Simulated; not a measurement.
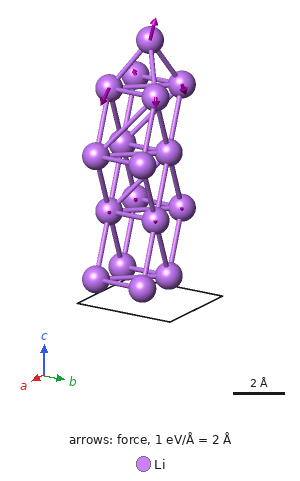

Starting geometry of a slab of composition Li with the computed forces as purple arrows. The picture is a ball-and-stick view of the cell of the calculation, outlined in the plane, without the vacuum (origin shifted), seen slightly off an axis.

It is Li on Li(110), set down by a guess. The run was meant to prepare an end point of a later path (adatom hop) calculation, from a guessed geometry; whether the relaxed structure still is that end point isn't judged here. 4 atoms are held fixed.

All numbers below come from an electronic-structure code, DFT PBE, scalar-relativistic, plane waves, PAW. Settings: plane-wave cutoff 420 eV; k-point mesh 4 × 5 × 1; occupations gaussian; smearing width 0.15 eV; no spin polarisation; atoms relaxed in a fixed cell; force threshold 0.03 eV/Å; at most 60 steps.

Question: What follows when this structure is relaxed?

Answer: It isn't relaxed: the largest force vector, on a Li atom, is 0.48 eV/Å. The final displacements follow the starting forces only in part (cosine between the two patterns 0.38). The energy falls by 0.177 eV per cell of the calculation in 6 geometry steps. The largest force component left free by the constraints goes from 0.47 to 0.011 eV/Å. The largest move is that of a Li atom, 0.59 Å at 81° to the normal (−c side). The lattice vectors keep their values. Some distances before and after: Li–Li 3.815 → 3.219 Å, Li–Li 2.616 → 3.142 Å, Li–Li 3.490 → 3.168 Å, Li–Li 3.490 → 3.194 Å. Among the angles between lasting bonds that change: Li–Li–Li 180.0° → 161.0°, Li–Li–Li 180.0° → 162.6°, Li–Li–Li 109.5° → 100.3°. The run took 26 s on 2 threads of AMD EPYC 9R45 96-Core Processor (Zen 5), on a shared host, peak memory 0.84 GiB.

Limits of the set-up: the periodic images lie only 6.0 Å apart, so the values are limited by the cell's size.
